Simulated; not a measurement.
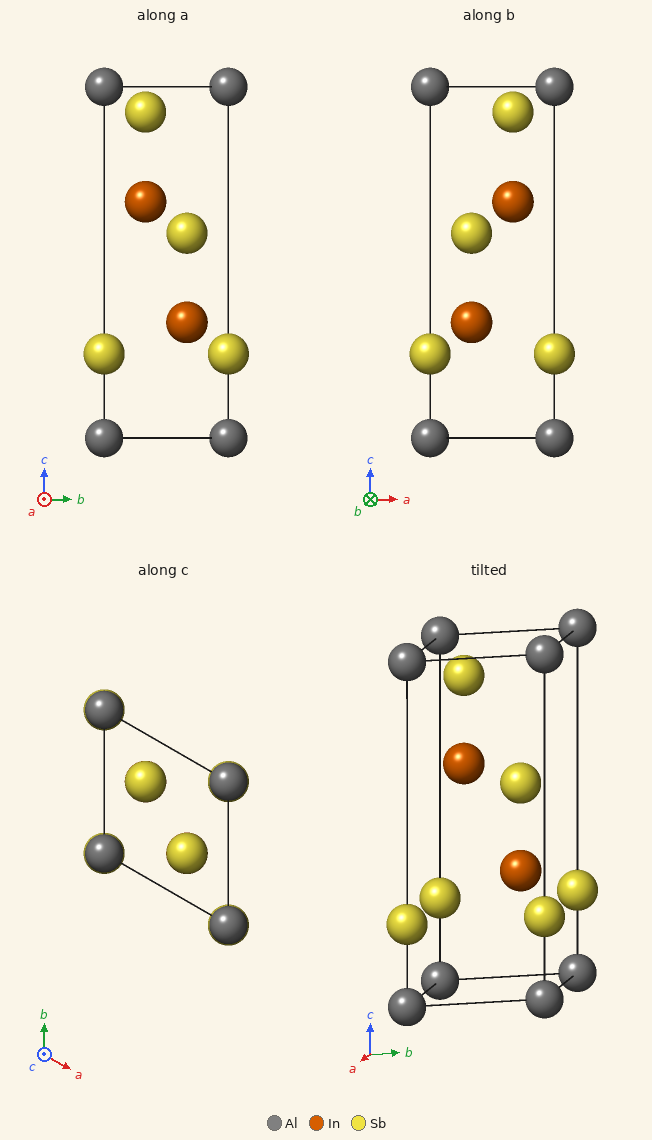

We look at a spheres-only model of the crystal along the a axis, along the b axis, along the c axis and slightly off an axis. The edges of the conventional unit cell are marked.

Lattice parameters: a = 4.545 Å, b = 4.545 Å, c = 11.131 Å, α = 90.00°, β = 90.00°, γ = 120.00°. Put a along x and b in the xy plane.

### Transcribe the picture into a POSCAR file, with free fractional coordinates to two decimals.

```
Al In Sb
1.0
     4.545    0.000    0.000
    -2.273    3.936    0.000
     0.000    0.000   11.131
Al In Sb
1 2 3
Direct
  0.00 0.00 0.00
  0.6667 0.3333 0.67
  0.3333 0.6667 0.33
  0.6667 0.3333 0.93
  0.3333 0.6667 0.58
  0.00 0.00 0.24
```

The model was built from a structure type filled with these elements by a generator (whether the compound takes this form wasn't checked). This is the structure after a relaxation with DFT, r2SCAN, plane waves, PAW.

Timing: the r2SCAN relaxation behind this (6 atoms in its input) took 25 s of wall time on 4 threads of Intel Xeon Platinum 8488C (Sapphire Rapids), with a peak memory of 1.1 GiB. The host was shared with other jobs. The program was a development build.
